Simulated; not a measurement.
System: Zn$_{2}$SeS, space group P3m1, 8 atoms in the cell.

```cif
data_structure
_symmetry_space_group_name_H-M 'P3m1'
_symmetry_Int_Tables_number 156
_cell_length_a 3.9495
_cell_length_b 3.9495
_cell_length_c 12.9326
_cell_angle_alpha 90.000
_cell_angle_beta 90.000
_cell_angle_gamma 120.000
_cell_volume 174.70
loop_
_atom_site_label
_atom_site_type_symbol
_atom_site_symmetry_multiplicity
_atom_site_Wyckoff_symbol
_atom_site_fract_x
_atom_site_fract_y
_atom_site_fract_z
_atom_site_occupancy
Zn1 Zn 1 a 0.00000 0.00000 0.01080 1
Zn2 Zn 1 a 0.00000 0.00000 0.48956 1
Zn3 Zn 1 b 0.33333 0.66667 0.25002 1
Zn4 Zn 1 c 0.66667 0.33333 0.75027 1
Se1 Se 1 a 0.00000 0.00000 0.68146 1
Se2 Se 1 c 0.66667 0.33333 0.94182 1
S1 S 1 a 0.00000 0.00000 0.19287 1
S2 S 1 b 0.33333 0.66667 0.43320 1
```

DFT PBE, scalar-relativistic, plane waves, PAW, no spin polarisation, 12×12×2 k mesh, 420 eV cutoff, Gaussian smearing of 0.02 eV.

Predict the main features of the band structure. The path is Γ–M–K–Γ–A–L–H–A|L–M|H–K.

The bands leave a gap. The gap along this path is 1.34 eV and direct: both edges lie at Γ. Two bands meet at the valence-band top at Γ: it is doubly degenerate (spin aside). The top valence band spans 1.7 eV and the lowest conduction band 2.7 eV. The direct gaps are 2.22 eV at A, 3.63 eV at M and 4.05 eV at L.

The structure is an invented one, so it need not be a known or stable phase.

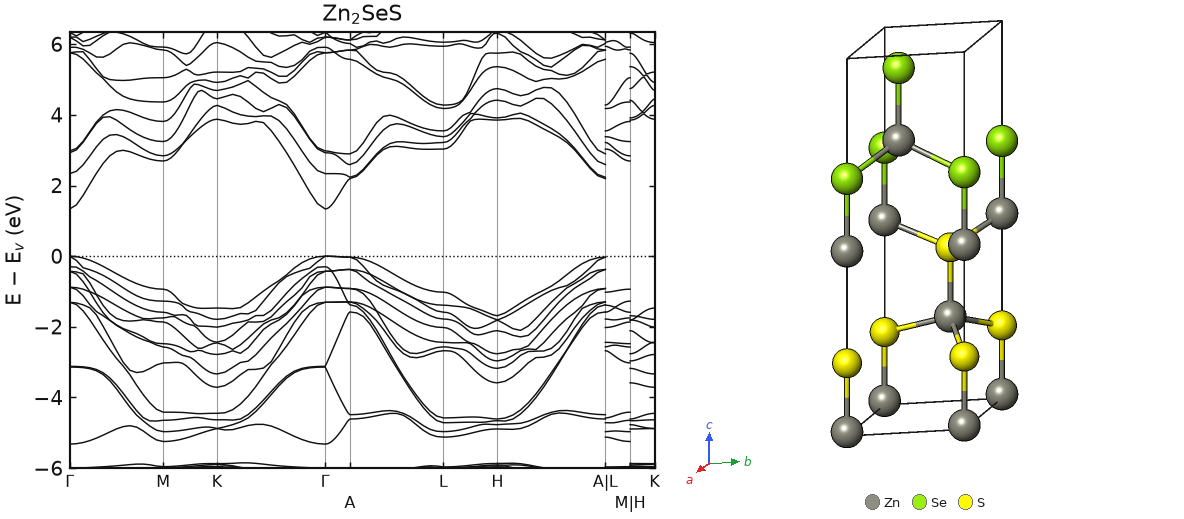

Band structure, beside the structure. Energies are counted from the top of the valence band.

Timing: the PBE single point behind this (8 atoms in its input) took 1.7 min (wall time) on 4 threads of AMD EPYC 7R43 (Zen 3), with a peak memory of 1.2 GiB. The command was `dft run input.yaml --threads 4 --pin off --max-ram 8192MiB --backend cpu --events-out ev --progress --plain --runs-dir out`. The host was shared with other jobs. The program was a development build.
